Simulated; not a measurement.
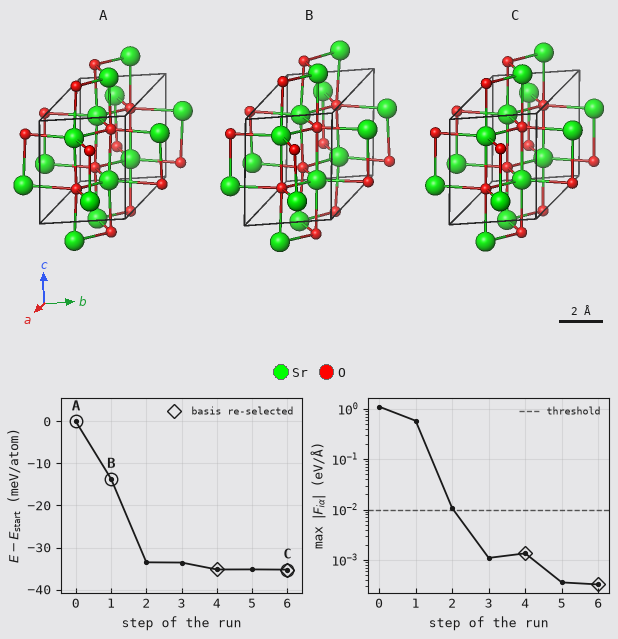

Frames of a relaxation of crystalline SrO (built on the h-MgO (five-fold) type), marked on the history of the run. The picture is a ball-and-stick view of the cell of the calculation, seen slightly off an axis.

Case: shaken.

Level of theory: DFT, PBEsol, plane waves, PAW. (plane-wave cutoff 420 eV; k-point mesh 6 × 6 × 4; occupations fermi dirac; smearing width 0.05 eV; no spin polarisation; cell and atoms relaxed; force threshold 0.01 eV/Å; at most 120 steps)

Q: Describe the path.

A: Over 4 accepted moves (6 points after the start) the energy falls by 35.3 meV per atom. The largest force component goes from 1.1 to 0.00033 eV/Å. The pressure goes from 3.48 to 0.01 GPa. The SCF was repeated twice at an unchanged geometry on a basis and grid sized afresh for the cell, which shifted the energy by 1.7 meV per atom at most. The atom that moves furthest relative to the cell is a Sr atom (0.10 Å roughly along [−1 3 −1]). Largest moves by element: Sr 0.10 Å, O 0.06 Å. The drawn cell changes as follows: a 8.441 → 8.471 Å (+0.4 %), b 4.175 → 4.233 Å (+1.4 %), c 4.986 → 5.109 Å (+2.5 %), α 91.0° → 90.0°, β 89.4° → 90.0°, γ 118.9° → 119.9°; the volume changes by +3.1 %. Some distances before and after: O–Sr 2.255 → 2.445 Å, Sr–Sr 3.351 → 3.536 Å, O–Sr 2.320 → 2.445 Å, Sr–Sr 3.413 → 3.536 Å. Bond angles that change, for instance: O–Sr–O 174.8° → 180.0°, Sr–O–Sr 174.8° → 180.0°, Sr–O–Sr 116.5° → 120.1°. The space group (tolerance 0.01 Å) goes from P1 (No. 1) to P6_3/mmc (No. 194). Energy changes below include the shifts from bases selected anew. From step 0 to 1: a Sr atom moves most (0.20 Å), volume +4.9 %, energy −13.7 meV per atom. From step 1 to 6: O atoms move most (0.11 Å), volume −1.7 %, energy −21.6 meV per atom.

```json
{"step": "0", "E − E(0), meV/atom": "0.00", "largest force component, eV/Å": "1.1030", "pressure, GPa": "3.48", "volume, Å³/atom": "19.237", "note": ""}
{"step": "1", "E − E(0), meV/atom": "-13.67", "largest force component, eV/Å": "0.5790", "pressure, GPa": "-1.60", "volume, Å³/atom": "20.177", "note": ""}
{"step": "2", "E − E(0), meV/atom": "-33.53", "largest force component, eV/Å": "0.0107", "pressure, GPa": "0.00", "volume, Å³/atom": "19.815", "note": ""}
{"step": "3", "E − E(0), meV/atom": "-33.58", "largest force component, eV/Å": "0.0011", "pressure, GPa": "-0.01", "volume, Å³/atom": "19.813", "note": ""}
{"step": "4", "E − E(0), meV/atom": "-35.23", "largest force component, eV/Å": "0.0014", "pressure, GPa": "0.13", "volume, Å³/atom": "19.813", "note": "same geometry, new basis"}
{"step": "5", "E − E(0), meV/atom": "-35.21", "largest force component, eV/Å": "0.0004", "pressure, GPa": "0.01", "volume, Å³/atom": "19.842", "note": ""}
{"step": "6", "E − E(0), meV/atom": "-35.27", "largest force component, eV/Å": "0.0003", "pressure, GPa": "0.01", "volume, Å³/atom": "19.842", "note": "same geometry, new basis"}
```

The PBEsol relaxation behind this (8 atoms in its input) took 4 min (wall time) on 2 threads of Intel Xeon at 2.5 GHz (Skylake/Cascade Lake), with a peak memory of 0.64 GiB. Launch command: `dft run input.yaml --threads 2 --pin off --max-ram 2211MiB --backend cpu --events-out ev --progress --plain --runs-dir out`. The host was shared, and the program was a development build.
